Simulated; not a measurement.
**Mo: a failed or faulty run and its cure**

System: Mo (P6₃/mmc, 2 atoms in the cell).
Method of run A: DFT, LDA, all-electron LAPW.

The structure was built on a prototype by a generator; it need not be a known phase. Text and figures count atoms from 1; the logs count them from 0 in places.

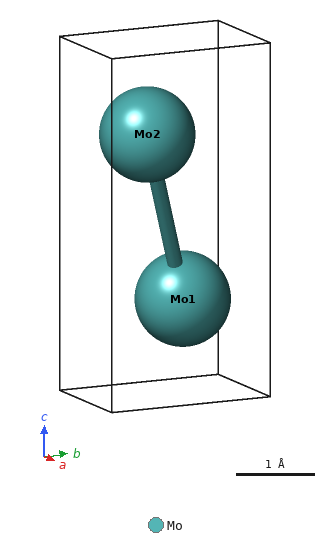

Figure 1. The structure (ball-and-stick view of the cell of the calculation, seen slightly off an axis; atoms are numbered from 1 in the order of the input). An atom can appear more than once, as a periodic image. Near neighbours in the periodic cell (some may lie outside the picture): Mo has 12 Mo at 2.81 to 2.83 Å.

### The input, run A
```yaml
crystal:
  lattice:
    - [2.8252342238, 0.0, 0.0]
    - [-1.4126171119, 2.4467246095, 0.0]
    - [0.0, 0.0, 4.5768794426]
  atoms:
    - { symbol: Mo, position: [0.3333333333, 0.6666666667, 0.25] }
    - { symbol: Mo, position: [0.6666666667, 0.3333333333, 0.75] }
  symmetry: { detect: false }
kpoints:
  mp_grid: { grid: [15, 15, 9] }
scf:
  occupations: { method: fermi_dirac, width: 0.05 }
hamiltonian:
  xc: lda
  pseudopotentials: { kind: all_electron, lapw: { basis_error: 0.001 } }
output:
  forces: true
  stress: true
  eigenvalues: true
  populations: true
```

Launched with:
```bash
dft run input.yaml --threads 1 --pin off --max-ram 2048MiB --backend cpu --events-out ev --progress --plain --runs-dir out
```

Hardware: 1 thread of Arm Neoverse V2, 112 GiB of memory available, shared host.

### Output (run A)
```
Mo: projections on atomic orbitals take those of the free atom 1s2 2s2 2p6 3s2 3p6 3d10 4s2 4p6 4d5 5s1, of charge +0.00 (hamiltonian.pseudopotentials.projection_atoms)
LAPW: plane waves up to 7.866 Å⁻¹, error target 1.0e-3 eV per atom; small_component_spin mean_spin; Mo in spheres of 1.405 Å, 30 of its electrons in bands, Dirac shells [] (how accurate: hamiltonian.pseudopotentials.lapw.basis_error, Limitations)
Engine: dft, aarch64-unknown-linux-gnu
Pseudopotentials: kind: all_electron
Pseudopotential: Mo, LAPW, valence charge 30, lapw/all_electron/scalar/gaussian/Mo, Koelling and Harmon's equation, gaussian nucleus
Functional definition: SPW92
  exchange = slater_x
  correlation = pw_c
name one with --spill-dir DIR, on a local disk that has 457.5 MiB free on top of a fifth of its size, which is kept free (a 1 TiB disk: 205.25 GiB free)
with nothing else changed it takes a maximum of at least 2.24 GiB, with nothing to spare, and 2.46 GiB leaves up to a tenth: --max-ram 2.46GiB where that set the maximum, else more of the term that did, and with no share typed, where 2.46 GiB is over 0.88 of the host's memory or its container's limit, a share of 0.88 or more that holds the maximum too (--max-ram-frac F), where one does; The budget is ten elevenths of this run's memory maximum, which was set by `override`, `--max-ram`. Only more of that lifts it, as far as the next of its terms, where there is one: `probe`, the memory found free on the host or within its container's limit (plus what this process already holds); `hard-limit-fraction`, `--max-ram-frac`'s share of the host's memory or its container's limit, at most the whole. Or run on fewer --threads (every phase holds memory for each worker), or reduce the deck (k-points, bands, cutoff, basis.xc_grid; a resume cannot: its deck is fixed); --dry-run prints the memory plan (there is none under scf.eigensolver.kind: dense, nor of a phonons: deck that is refused for the q-mesh of its integrals; under relax.cell it leaves out what runs after the relaxation; the manual's page Python interface lists what else it leaves out, under The engine at run.memory_plan())
```

**What should be changed in this input?**

Settings noted for this run: crystal.symmetry = {"detect": false}, kpoints.mp_grid.grid = [15, 15, 9]. The program refused the input: “memory limit exceeded: the `scf loop` phase needs 2.23 GiB against the run's memory maximum of 2.00 GiB; largest carriers: full-potential states 0.97 GiB, full-potential basis 0.50 GiB, wavefunctions 0.36 GiB, unmodelled-tail allowance 0.28 GiB, full-potential band sums 0.08 GiB; a smaller basis.ecutwfc or, where none is typed, a larger hamiltonian.pseudopotentials.lapw.basis_error lowers the `full-potential` rows, and so do fewer k-points and bands; a later phase of this entry needs more than this one
”

A run of the same system that converges differs from this input as follows (lines with − go, lines with + come):
```diff
-  symmetry: { detect: false }
-  mp_grid: { grid: [15, 15, 9] }
+  mp_grid: { grid: [12, 12, 7] }
```

### Output, shortened to warnings, some set-up lines, iterations and results (run B)
```
Basis set: ecut = 235.76436273381438 eV, 263 PW (Γ), exchange–correlation at level 2
Symmetry: 24 space group operations
k-points: 76 of 1008
Initial density: superposition of atomic densities (chi_scale 0.1, normalization cell)
[...]
SCF iter   1: F=—  HF=-220129.854391 eV  |F-HF|=—  |Δ(HF+E_count)|=         —  Δρ=4.26e-2  dr2=3.26e-1  ethr=5.40e-4  ⟨swp⟩=2.6  Hψ=16967  notcnv=0
SCF iter   2: F=—  HF=-220128.709198 eV  |F-HF|=—  |Δ(HF+E_count)|=    1.15e0  Δρ=1.58e-2  dr2=5.84e-2  ethr=5.40e-4  ⟨swp⟩=2.3  Hψ=8689  notcnv=0
SCF iter   3: F=—  HF=-220128.674575 eV  |F-HF|=—  |Δ(HF+E_count)|=   3.46e-2  Δρ=9.78e-3  dr2=2.56e-2  ethr=9.73e-5  ⟨swp⟩=2.0  Hψ=8263  notcnv=0
SCF iter   4: F=—  HF=-220128.669647 eV  |F-HF|=—  |Δ(HF+E_count)|=   4.93e-3  Δρ=4.01e-3  dr2=5.21e-3  ethr=4.27e-5  ⟨swp⟩=2.0  Hψ=7905  notcnv=0
SCF iter   5: F=—  HF=-220128.669925 eV  |F-HF|=—  |Δ(HF+E_count)|=   2.78e-4  Δρ=1.02e-3  dr2=3.55e-4  ethr=5.92e-7  ⟨swp⟩=2.0  Hψ=13948  notcnv=0
SCF iter   6: F=—  HF=-220128.669930 eV  |F-HF|=—  |Δ(HF+E_count)|=   5.26e-6  Δρ=2.58e-4  dr2=1.94e-5  ethr=5.91e-7  ⟨swp⟩=2.0  Hψ=8266  notcnv=0
SCF iter   7: F=—  HF=-220128.669926 eV  |F-HF|=—  |Δ(HF+E_count)|=   3.75e-6  Δρ=3.56e-5  dr2=4.71e-7  ethr=3.24e-8  ⟨swp⟩=2.0  Hψ=8266  notcnv=0
SCF iter   8: F=-220128.669926 eV  HF=-220128.669926 eV  |F-HF|=7.13e-9  |Δ(HF+E_count)|=   2.19e-7  Δρ=9.79e-6  dr2=2.39e-8  ethr=7.84e-10  ⟨swp⟩=2.6  Hψ=8375  notcnv=0
SCF 1 converged in 8 iterations: F = -220128.669926 eV  dr2 = 2.39e-8
SCF converged after 8 iterations
Free energy (F): -220128.669926 eV
Harris-Foulkes:  -220128.669926 eV  (|F-HF|=7.13e-9)
Internal energy: -220128.642646 eV  (E = F + TS)
E sigma→0 (E₀):  -220128.656286 eV
Entropy (-TS):   -0.027280 eV (-13.640 meV/atom)
Fermi energy:    22.461897 eV
--- Per-component energies (eV) ---
  E_band       = -8177.904937
  E_kinetic    = 228048.726711
  E_xc         = -6512.908608
  E_electrostatic = -441664.460749  (all electrons and nuclei)
  E_smearing   = -0.027280  (= −TS)
  E_closure    = 0.000000  (closes the sum)
  E_atoms      = -220105.280654  (free atoms, spherical and without spin; not in F)
  Σ components = -220128.669926   (vs F -220128.669926, Δ=0.00e0)
  Basis errors (estimates in eV, not in F): energy 2.1e-4 per atom: plane waves 1.9e-4 (9.4e-5 summed), levels above the bands 1.6e-74, relativity 4.0e-9, radial functions 1.7e-5, core shells 6.9e-8; eigenvalues (radial functions only) 8.6e-7; not estimated: angular momenta, meshes, grids; target …
--- Forces (eV/Å), atoms counted from 1 ---
  atom   1  Mo    -0.00000000    -0.00000000     0.00000000
  atom   2  Mo    -0.00000000     0.00000000     0.00000000
  max |Σ_I F_I| component: 1.85e-17 eV/Å
--- Stress (GPa, compression-positive) ---
      -10.278941       0.000000       0.000000
        0.000000     -10.278941       0.000000
        0.000000       0.000000      -7.955725
  P = ⅓ Tr σ = -9.5045 GPa (-95.045 kbar)
--- Löwdin populations: 2 sites ---
  site symbol       q [e]
     0     Mo     41.9494
     1     Mo     41.9494
  spilling = 0.001206 (of n_electrons = 84.000000)
```

### The two runs side by side

| quantity | run A | run B |
| --- | --- | --- |
| outcome | refused | converged |
| free energy per atom (eV) | – | −110064.3350 |
| pressure (GPa) | – | −9.50 |
| volume per atom (Å³) | – | 15.82 |
| largest force (eV/Å) | – | 0.000 |
| SCF iterations | – | 8 |
| irreducible k-points | – | 76 |
| plane waves at Γ | – | 263 |

Notes on run B: The cell is under a tension of 9.5 GPa at this level, so it is not at its volume of zero pressure.
